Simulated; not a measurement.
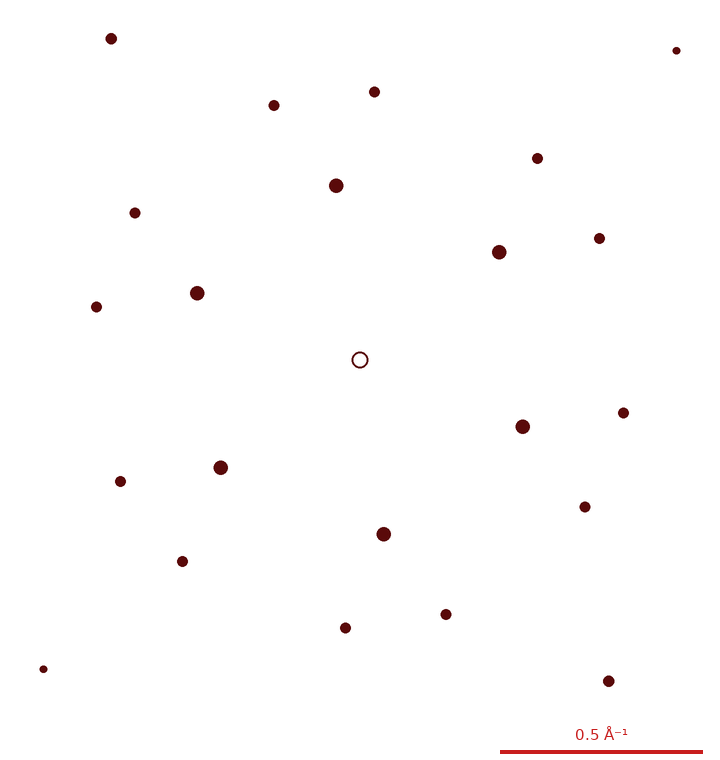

Computed electron diffraction pattern, 200 kV, single scattering only, B = 0.8 Å².

Phase: Mg, space group Pm-3n (No. 223), a = 5.612 Å. Structure: coordinates from a relaxation with DFT, LDA (PW92), plane waves (420 eV) with PAW, scalar-relativistic; the starting structure was generated, so it need not be a known form of this composition.

### Which low-index zone axis gives this pattern?

The spots form a hexagonal net with both shortest vectors at d = 3.97 Å, 60.0° apart. They index as -1 1 0 (itself too weak to see) and -1 0 1 (itself too weak to see), so the zone axis is [111] (or an equivalent direction of <111>).

### List the strongest reflections.

Strongest reflections with d > 1.20 Å, one of each family (|F|² from tabulated Gaussian fits of the electron scattering factors, times a small damping for the curvature of the Ewald sphere):

| hkl | d (Å) | I (strongest = 100) |
| --- | --- | --- |
| 2 -1 -1 | 2.291 | 100 |
| 3 -1 -2 | 1.500 | 33 |

Cost: the run behind this (8 atoms in its input) took 10 s of wall time on 2 threads (processor not recorded). The program was a development build.
